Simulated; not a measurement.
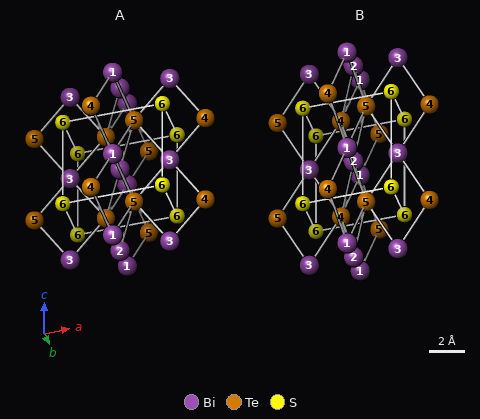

Two geometries of a crystal of Bi3Te2S (built on the ScCo3B2 type), drawn at one scale. One is the start of a relaxation, the other its converged end. The picture is a ball-and-stick view of the cell of the calculation, seen from a free direction.

Computed with an electronic-structure code, DFT PBE, scalar-relativistic, plane waves, PAW. Set-up: plane-wave cutoff 420 eV; k-point mesh 6 × 6 × 8; occupations gaussian; smearing width 0.1 eV; no spin polarisation; cell and atoms relaxed; force threshold 0.01 eV/Å; at most 80 steps.

Question: Which geometry has the lower energy?

Answer: Structure A is the relaxed one. Case: ScCo3B2 type (P6/mmm, No. 191). Over 8 accepted moves (12 points after the start) the energy falls by 29.8 meV per atom. All forces vanish by symmetry, so only the cell relaxes. The pressure goes from 0.08 to 0.00 GPa. The line search rejected the trial steps at points 5, 6 of the run, counted from 0. The SCF was repeated twice at an unchanged geometry on a basis and grid sized afresh for the cell, which shifted the energy by 1.8 meV per atom at most. No atom moves by more than 0.005 Å relative to the cell. Cell: a = b 6.336 → 7.128 Å (+12.5 %), c 5.651 → 4.813 Å (−14.8 %). Volume +7.8 %. Some distances before and after: Bi1–Te4 3.366 → 3.166 Å. Among the angles between lasting bonds that change: Bi1–Te4–Bi1 114.2° → 98.9°, Te4–Bi1–Te4 114.2° → 98.9°, Te4–Bi1–Te5 65.8° → 81.1°. The space group stays P6/mmm (No. 191). Cost: 5.7 min on 1 thread of Arm Neoverse V1, with other jobs on the host, peak memory 0.62 GiB.
